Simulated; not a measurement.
**Field-gradient calculation of MnAl15O24 (charge +1) (part 1 of 3)**

- system: MnAl15O24 (defect cell, 40 atoms in the cell, total charge +1)
- method: DFT, r2SCAN, plane-wave PAW, default files, scalar-relativistic, spin-polarised

It belongs to a series of runs on one base structure; here: Mn on a Al site, charge +1, r2SCAN at the relaxed positions.

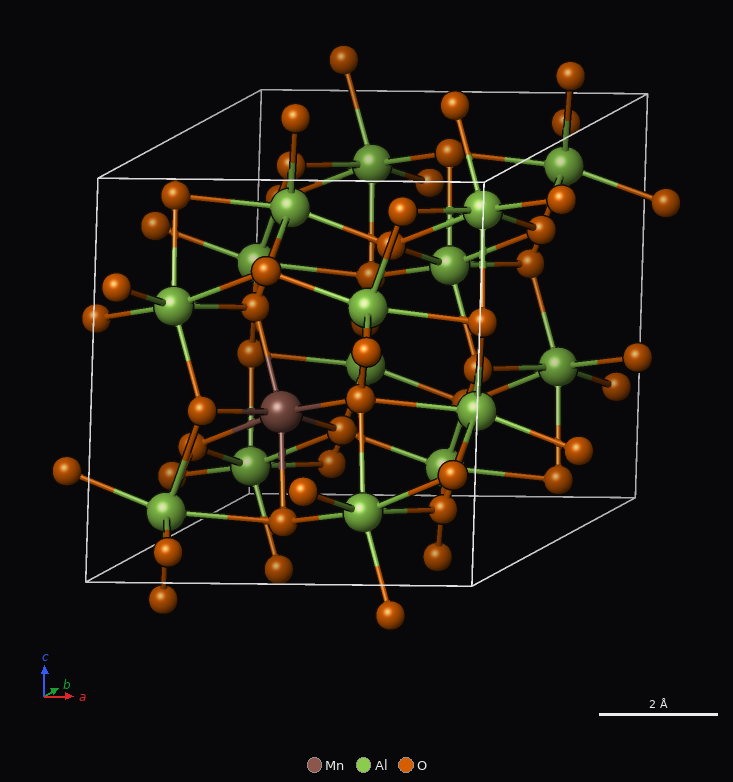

Fig. 1: The structure as given in the input (ball-and-stick view of the cell of the calculation, seen slightly off an axis; bonded neighbours outside the cell are drawn too).

Key numbers:

| quantity | value |
| --- | --- |
| outcome | converged |
| electrons treated | 203 |
| free energy | −25732.6483 eV |
| Fermi energy | 9.188 eV |
| gap on the k-point mesh | 3.03 eV |
| net moment of the cell | 3.00 μB |
| integrated absolute moment | 3.37 μB |
| pressure | 3.18 GPa |
| field gradient V_zz (10²¹ V/m²) | Mn 0.28, Al 0.56, Al 0.56, Al 0.56, Al 1.21, Al −0.56, Al −0.56, Al −0.56 (the first 8 of 40 sites) |
| largest force (length of the vector) | 0.089 eV/Å |
| hardware | 4 threads of Arm Neoverse V2, 24 GiB of memory available, shared host |
| wall time | 3.4 min (CPU time 13 min) |
| peak memory | 2.8 GiB |

Warnings of the run: the state was not tested for a lower one. Semilocal DFT without U tends to delocalise the d electrons of such compounds and to underestimate the gap.

Input:
```yaml
crystal:
  lattice:
    - [-4.7605, -2.7484759565, 4.3318666667]
    - [4.7605, -2.7484759565, 4.3318666667]
    - [0.0, 5.4969519129, 4.3318666667]
  atoms:
    - { symbol: Mn, position: [0.3477896296, 0.3481819569, 0.3483299599], spin: 3.0 }
    - { symbol: Al, position: [0.8517789978, 0.8515473166, 0.3547831713] }
    - { symbol: Al, position: [0.8511783551, 0.3546371544, 0.8522705184] }
    - { symbol: Al, position: [0.3542719542, 0.852113604, 0.851657729] }
    - { symbol: Al, position: [0.1431592275, 0.1434807372, 0.1436160211] }
    - { symbol: Al, position: [0.6522464796, 0.6482580364, 0.1471925711] }
    - { symbol: Al, position: [0.6479114724, 0.1470965294, 0.6527131477] }
    - { symbol: Al, position: [0.1467106791, 0.6526094163, 0.6484252702] }
    - { symbol: Al, position: [0.647824598, 0.6481583036, 0.6483226752] }
    - { symbol: Al, position: [0.144930654, 0.146738262, 0.6524986847] }
    - { symbol: Al, position: [0.1463966919, 0.6523485039, 0.1454091489] }
    - { symbol: Al, position: [0.6519444635, 0.1453417597, 0.1468885388] }
    - { symbol: Al, position: [0.8513271712, 0.8517217609, 0.8518512683] }
    - { symbol: Al, position: [0.3530764707, 0.353936184, 0.8523573991] }
    - { symbol: Al, position: [0.3535967525, 0.8521886665, 0.3535903162] }
    - { symbol: Al, position: [0.8518917711, 0.3534176282, 0.3540733822] }
    - { symbol: O, position: [0.5961368335, 0.403345786, 0.7506729259] }
    - { symbol: O, position: [0.0967933987, 0.9034530714, 0.7515329009] }
    - { symbol: O, position: [0.0979598538, 0.4044719568, 0.2473594455] }
    - { symbol: O, position: [0.5962308645, 0.9029417886, 0.251059321] }
    - { symbol: O, position: [0.7501828602, 0.5965216337, 0.4034819669] }
    - { symbol: O, position: [0.2468748048, 0.0983126264, 0.4045615091] }
    - { symbol: O, position: [0.2505664922, 0.5965782124, 0.9030309885] }
    - { symbol: O, position: [0.7509955181, 0.0971725735, 0.9035860734] }
    - { symbol: O, position: [0.4029783026, 0.750540243, 0.5966699202] }
    - { symbol: O, position: [0.9025611422, 0.2509127226, 0.5967132317] }
    - { symbol: O, position: [0.9030904623, 0.7513801013, 0.0972919588] }
    - { symbol: O, position: [0.4040441401, 0.2472458, 0.0984515302] }
    - { symbol: O, position: [0.4042240157, 0.5941160706, 0.2492033063] }
    - { symbol: O, position: [0.9019515666, 0.0974822171, 0.2522300412] }
    - { symbol: O, position: [0.9036065994, 0.5975507496, 0.7498131039] }
    - { symbol: O, position: [0.4019235733, 0.0988358989, 0.751913153] }
    - { symbol: O, position: [0.2486639935, 0.4045834914, 0.594225168] }
    - { symbol: O, position: [0.7493024073, 0.9039777716, 0.5977006656] }
    - { symbol: O, position: [0.7514238335, 0.4022840409, 0.0989709205] }
    - { symbol: O, position: [0.2517768433, 0.902265409, 0.0975966095] }
    - { symbol: O, position: [0.5937440613, 0.2490427068, 0.4047306973] }
    - { symbol: O, position: [0.0984989824, 0.7517879131, 0.4024291055] }
    - { symbol: O, position: [0.0971142198, 0.2521583791, 0.9024272609] }
    - { symbol: O, position: [0.5971730549, 0.7496697283, 0.9041020644] }
magnetization:
  spin_polarized: true
total_charge: 1
kpoints:
  mp_grid: { grid: [3, 3, 3] }
scf:
  occupations: { method: fermi_dirac, width: 0.01 }
hamiltonian:
  xc: r2scan
  pseudopotentials: { kind: paw }
output:
  forces: true
  stress: true
  populations: true
  efg:
    quadrupole_moments_barn: { Mn: 0.33, Al: 0.1466, O: -0.02558 }
    contact_densities: true
  write_density: true
  write_potential: true
  elf: true
  volumetric_format: npy
```

Launch command:
```bash
dft run input.yaml --threads 4 --pin off --max-ram 8192MiB --backend cpu --events-out ev --progress --plain --runs-dir out
```

The program's output:
```
Engine: dft, aarch64-unknown-linux-gnu
Pseudopotentials: kind: paw
Pseudopotential: Mn, paw, valence charge 15, recommended cutoff 500 eV (meta_gga), Mn.paw
Pseudopotential: Al, paw, valence charge 3, recommended cutoff 500 eV (meta_gga), Al.paw
Pseudopotential: O, paw, valence charge 6, recommended cutoff 500 eV (meta_gga), O.paw
Functional definition: r2SCAN
  parameter k0 = 0.174
  parameter k1 = 0.065
  parameter a1 = 4.9479
  exchange = r2scan_x(k0 = k0, k1 = k1, a1 = a1)
  correlation = r2scan_c
Crystal: 40 atoms, lattice volume = 340.072 Å³
Basis set: ecut = 500 eV, 8679 PW (Γ), exchange–correlation on 216×216×216 points (64 copies of the dense FFT grid, shifted against one another)
Bands: 143, of which v1, the nominal top of the filled ones, is band 102 counted from 1 (101 counted from 0)
Symmetry: 1 space group operations
Space group: P1 (ITA 1), of the structure as read, at distance tolerance 7.0e-5 Å
Magnetic group: BNS 1.1 (UNI 1), of the structure as read, at distance tolerance 7.0e-5 Å
k-points: 14 of 27 (time reversal used)
Non-local potential: Mn, projectors of the file, l = 0: 3, l = 1: 2, l = 2: 3, l = 3: 1
Non-local potential: Al, projectors of the file, l = 0: 2, l = 1: 2, l = 2: 1
Non-local potential: O, projectors of the file, l = 0: 2, l = 1: 2, l = 2: 1
PAW form: soft (Blöchl's): semilocal exchange-correlation on the pseudo side does not see the compensation charge
PAW frozen core: Mn, regenerated for the run's functional (the file was generated under x = pbe(κ = 0.804, μ = 0.2195149727645171), c = pbe(β = 0.06672455060314922))
PAW frozen core: Al, regenerated for the run's functional (the file was generated under x = pbe(κ = 0.804, μ = 0.2195149727645171), c = pbe(β = 0.06672455060314922))
PAW frozen core: O, regenerated for the run's functional (the file was generated under x = pbe(κ = 0.804, μ = 0.2195149727645171), c = pbe(β = 0.06672455060314922))
PAW one-centre angular grid: Mn, 590 points (default); XC on 160 Gauss nodes
PAW one-centre angular grid: Al, 302 points (default); XC on 160 Gauss nodes
PAW one-centre angular grid: O, 302 points (default); XC on 160 Gauss nodes
Initial density: superposition of atomic densities (chi_scale 0.1, normalization cell, long waves kept (reshape's long-wave potential 0.44 eV rms))
Starting moments: Σ|m| = 3 μB on 1 of 40 sites
Initial wavefunctions: pseudopotential atomic-orbital guess
Functional: x = r2scan, c = r2scan; τ floored in thin density (d = 2e-4 eV/Å³)
SCF iter   1: F=—  HF=-25742.708241 eV  |F-HF|=—  |Δ(HF+E_count)|=         —  Δρ=8.09e-2 (↑8.09e-2 ↓6.82e-2)  dr2=8.12e1  dr2_τ=1.61e0  dr2_m=5.17e-1  M=3.000 μB ∫|m|=3.629 μB  β_m=1.00  ethr=3.10e-3  ⟨swp⟩=6.7  Hψ=18070  notcnv=0  defer=483
Mixer restart at iter 1: flushing history
preconditioner: auto → Resta (q_TF=auto, 2.503 Å⁻¹)  ε∞=3.2  [insulator: Δε(μ)=0.378 eV  Ē_g=18.845 eV  σ=0.010 eV  W_gap=1.00  n_scr=86 (ndim 8)  ℏωp=28.1 eV  f_vac=0.000  D(μ)=0.00/eV (n_scr^D=0)  ε∞_Penn≈3.2]
spin=Collinear: Resta preconditioning applied to the charge; magnetization (m = ρ↑ − ρ↓) channel mixes plain (no charge-response kernel on spin).
SCF iter   2: F=—  HF=-25733.682025 eV  |F-HF|=—  |Δ(HF+E_count)|=    9.03e0  Δρ=3.55e-2 (↑3.55e-2 ↓3.55e-2)  dr2=1.89e1  dr2_τ=1.70e-1  dr2_m=6.07e-2  M=3.000 μB ∫|m|=3.522 μB  β_m=1.00  ethr=3.10e-3  ⟨swp⟩=3.5  Hψ=7832  notcnv=0  defer=988  κ⁻¹=1.0e0(r=1)
SCF iter   3: F=—  HF=-25732.557321 eV  |F-HF|=—  |Δ(HF+E_count)|=    1.12e0  Δρ=1.89e-2 (↑1.88e-2 ↓1.89e-2)  dr2=3.71e0  dr2_τ=5.98e-2  dr2_m=3.09e-3  M=3.000 μB ∫|m|=3.426 μB  β_m=1.00  ethr=3.10e-3  ⟨swp⟩=2.6  Hψ=6995  notcnv=0  defer=1018  κ⁻¹=8.7e-2(r=2)
SCF iter   4: F=—  HF=-25732.586572 eV  |F-HF|=—  |Δ(HF+E_count)|=   2.93e-2  Δρ=1.25e-2 (↑1.21e-2 ↓1.25e-2)  dr2=8.84e-1  dr2_τ=2.63e-2  dr2_m=2.11e-3  M=3.000 μB ∫|m|=3.383 μB  β_m=1.00  ethr=1.83e-3  ⟨swp⟩=2.7  Hψ=7300  notcnv=0  defer=1021  κ⁻¹=5.1e-3(r=3)
SCF iter   5: F=—  HF=-25732.631437 eV  |F-HF|=—  |Δ(HF+E_count)|=   4.49e-2  Δρ=2.98e-3 (↑2.98e-3 ↓2.40e-3)  dr2=5.35e-2  dr2_τ=1.34e-3  dr2_m=2.13e-3  M=3.000 μB ∫|m|=3.363 μB  β_m=1.00  ethr=4.35e-4  ⟨swp⟩=2.5  Hψ=7047  notcnv=0  defer=1021  κ⁻¹=6.7e-4(r=4)
SCF iter   6: F=—  HF=-25732.648483 eV  |F-HF|=—  |Δ(HF+E_count)|=         —  Δρ=1.17e-3 (↑1.14e-3 ↓1.17e-3)  dr2=1.74e-2  dr2_τ=2.57e-4  dr2_m=8.87e-5  M=3.000 μB ∫|m|=3.353 μB  β_m=1.00  ethr=2.63e-5  ⟨swp⟩=2.2  Hψ=7061  notcnv=0  defer=1017
Mixer restart at iter 6: flushing history
SCF iter   7: F=—  HF=-25732.648784 eV  |F-HF|=—  |Δ(HF+E_count)|=   3.01e-4  Δρ=8.12e-4 (↑8.08e-4 ↓8.12e-4)  dr2=8.61e-3  dr2_τ=1.41e-4  dr2_m=4.52e-6  M=3.000 μB ∫|m|=3.351 μB  β_m=1.00  ethr=8.57e-6  ⟨swp⟩=2.5  Hψ=5586  notcnv=0  defer=1017  κ⁻¹=1.0e0(r=1)
SCF iter   8: F=—  HF=-25732.648015 eV  |F-HF|=—  |Δ(HF+E_count)|=   7.70e-4  Δρ=2.53e-4 (↑2.53e-4 ↓2.25e-4)  dr2=3.51e-4  dr2_τ=1.17e-5  dr2_m=1.07e-5  M=3.000 μB ∫|m|=3.349 μB  β_m=1.00  ethr=4.24e-6  ⟨swp⟩=3.0  Hψ=7062  notcnv=0  defer=1017  κ⁻¹=8.8e-3(r=2)
SCF iter   9: F=—  HF=-25732.648163 eV  |F-HF|=—  |Δ(HF+E_count)|=   1.48e-4  Δρ=1.40e-4 (↑1.30e-4 ↓1.40e-4)  dr2=1.24e-4  dr2_τ=4.68e-6  dr2_m=4.47e-7  M=3.000 μB ∫|m|=3.350 μB  β_m=1.00  ethr=1.73e-7  ⟨swp⟩=2.0  Hψ=6944  notcnv=0  defer=1017  κ⁻¹=3.5e-3(r=3)
SCF iter  10: F=—  HF=-25732.648277 eV  |F-HF|=—  |Δ(HF+E_count)|=   1.14e-4  Δρ=5.66e-5 (↑5.21e-5 ↓5.66e-5)  dr2=3.16e-5  dr2_τ=4.83e-7  dr2_m=5.59e-8  M=3.000 μB ∫|m|=3.351 μB  β_m=1.00  ethr=6.12e-8  ⟨swp⟩=2.0  Hψ=6944  notcnv=0  defer=1017  κ⁻¹=6.5e-4(r=4)
SCF iter  11: F=—  HF=-25732.648302 eV  |F-HF|=—  |Δ(HF+E_count)|=   2.52e-5  Δρ=2.03e-5 (↑2.03e-5 ↓1.79e-5)  dr2=5.13e-6  dr2_τ=4.70e-8  dr2_m=8.79e-8  M=3.000 μB ∫|m|=3.350 μB  β_m=1.00  ethr=1.56e-8  ⟨swp⟩=2.0  Hψ=6944  notcnv=0  defer=1017  κ⁻¹=1.5e-4(r=5)
SCF iter  12: F=—  HF=-25732.648299 eV  |F-HF|=—  |Δ(HF+E_count)|=   2.90e-6  Δρ=1.27e-5 (↑1.16e-5 ↓1.27e-5)  dr2=1.00e-6  dr2_τ=1.69e-8  dr2_m=4.74e-9  M=3.000 μB ∫|m|=3.350 μB  β_m=1.00  ethr=2.53e-9  ⟨swp⟩=2.0  Hψ=6738  notcnv=0  defer=1017  κ⁻¹=1.7e-5(r=6)
SCF iter  13: F=—  HF=-25732.648302 eV  |F-HF|=—  |Δ(HF+E_count)|=   2.75e-6  Δρ=4.76e-6 (↑4.76e-6 ↓4.57e-6)  dr2=1.81e-7  dr2_τ=4.65e-9  dr2_m=7.89e-10  M=3.000 μB ∫|m|=3.350 μB  β_m=1.00  ethr=4.94e-10  ⟨swp⟩=2.0  Hψ=6752  notcnv=0  defer=1017  κ⁻¹=5.4e-6(r=7)
SCF iter  14: F=—  HF=-25732.648302 eV  |F-HF|=—  |Δ(HF+E_count)|=   1.46e-7  Δρ=1.92e-6 (↑1.92e-6 ↓1.84e-6)  dr2=3.00e-8  dr2_τ=7.12e-10  dr2_m=5.50e-11  M=3.000 μB ∫|m|=3.350 μB  β_m=1.00  ethr=8.91e-11  ⟨swp⟩=2.0  Hψ=6825  notcnv=0  defer=1017  κ⁻¹=3.7e-7(r=8)
SCF iter  15: F=-25732.648302 eV  HF=-25732.648302 eV  |F-HF|=5.35e-10  |Δ(HF+E_count)|=   1.16e-8  Δρ=8.18e-7 (↑8.01e-7 ↓8.18e-7)  dr2=4.79e-9  dr2_τ=1.96e-10  dr2_m=4.64e-11  M=3.000 μB ∫|m|=3.350 μB  ethr=1.48e-11  ⟨swp⟩=19.8  Hψ=37702  notcnv=0
SCF 1 converged in 15 iterations: F = -25732.648302 eV  dr2 = 4.79e-9
  greatest PAW one-centre occupation: 1.000 electrons in one spin orbital (limit 2), on the Mn atom at site 0 (counted from 0), in its partial waves of l = 1
```

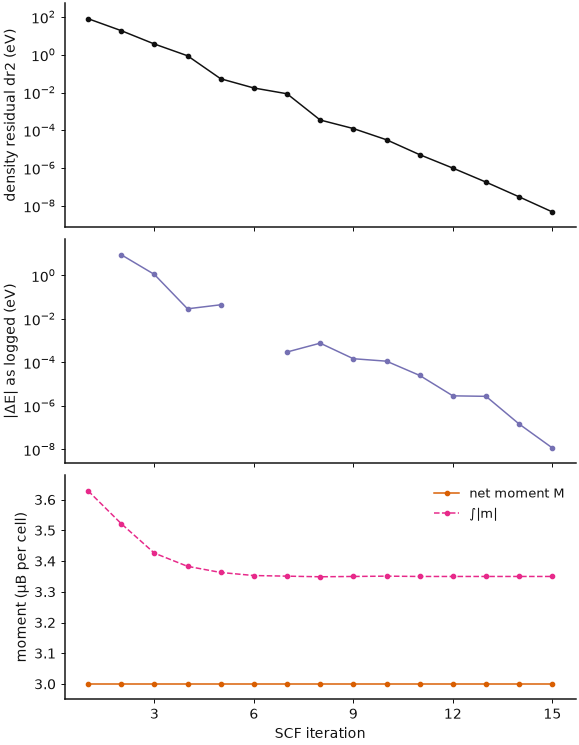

Fig. 2: Convergence of the self-consistent field: density residual dr2, size of the energy change and magnetic moment against the SCF iteration. The residual falls at every step. The net moment stays at 3.0 μB per cell.

```
this state was not tested for a lower state beside it, because the mixer in use, unlike msr1, does not test its closes by its own steps (another_mixer; see scf.mixing.algorithm and scf.lower_state_search)
SCF converged after 15 iterations
Magnetization: 3.0000 μB (103.0000 up, 100.0000 down)
Absolute magnetization: 3.3681 μB (∫|ρ↑−ρ↓|, with the PAW one-centre terms)
Spin contamination: 0.0413 ħ² per cell (⟨S²⟩ above its minimum at these occupations)
Per-site moments (μB) at R_I (Å): [(2.499024511108038, 0.7696218249596949), (2.7627295096188945e-5, 0.761860237637579), (2.760393884465561e-5, 0.7618316434251285), (2.7625499217877944e-5, 0.7617981178804216), (0.0005143954420995424, 0.7588515478146701), (0.0010284832300786295, 0.7632412282834241), (0.001029605543699846, 0.7632535486023151), (0.0010299738945960396, 0.7632455491896558), (2.7092118597290765e-5, 0.76620568563273), (0.0010446693532576068, 0.7569770868861097), (0.0010448242936234747, 0.7570173236996417), (0.0010431030505481703, 0.7570576778460535), (1.4034816651532344e-5, 0.7661753072696754), (0.001166987014417966, 0.7595055517945286), (0.0011671128671483632, 0.759506014677516), (0.0011669505582067175, 0.7596408332810111), (0.0019752503947426956, 0.7595055517945286), (0.00016173956468258966, 0.7569770868861097), (-0.007881885255258141, 0.771767271502973), (0.0022025929618284764, 0.7600262622054936), (0.0019783938097133443, 0.7596408332810111), (-0.007869126957123147, 0.7719144814799997), (0.002201245279380104, 0.7599750542796903), (0.0001612993454886704, 0.7570576778460535), (0.001977318050284233, 0.759506014677516), (0.0022031382265996335, 0.7599620358624504), (0.00016010649752386214, 0.7570173236996417), (-0.007878666972625053, 0.7717901395104415), (0.02956288320012721, 0.7697488942484825), (0.0002846435943248723, 0.7588515478146701), (0.000496260957466041, 0.7618316434251285), (-0.0016470696734384666, 0.7643292917344509), (0.029644719741535406, 0.7696218249596949), (0.0004956840609523273, 0.761860237637579), (-0.001650100433514185, 0.764248333933839), (0.0002825628409475114, 0.758887736775681), (0.02955515168972173, 0.7697881919104699), (-0.0016519942925006619, 0.764301421774625), (0.00028296900368624266, 0.7588919318229665), (0.0004951798006024475, 0.7617981178804216)]
Free energy (F): -25732.648302 eV
Harris-Foulkes:  -25732.648302 eV  (|F-HF|=5.35e-10)
Internal energy: -25732.648302 eV  (E = F + TS)
E sigma→0 (E₀):  -25732.648302 eV
Fermi energy:    9.188085 eV
--- Per-component energies (eV) ---
  E_band       = -200.991397
  E_kinetic    = 5021.462202
  E_local      = -10984.809323  (includes V_loc(G=0)·N_el)
  E_nonlocal   = 1500.100920
  E_hartree    = 4275.480021
  E_xc         = -2465.609313
  E_vxc        = -3227.078008  (∫ρ·V_xc dr)
  E_paw        = -12254.782229  (= ΣΔE_a)
  E_vpaw       = -1258.757210  (= ΣTr[D̂ρ^β])
  E_aug_tail   = 0.024701  (compensation charges beyond the density's cutoff)
  E_vtau       = 197.106670  (kinetic-family band-sum trace: ∫τ·v_τ [+ j·A + Jᵃ·Aᵃ] dr)
  E_ewald      = -10822.564036
  E_core_change = -1.951246  (= ΣΔE_core)
  E_smearing   = -0.000000  (= −TS)
  E_closure    = -0.000000  (closes the sum)
  E_deformation_potential = 18.975869  (in the stress; not in F)
  Σ components = -25732.648302   (vs F -25732.648302, Δ=0.00e0)
```
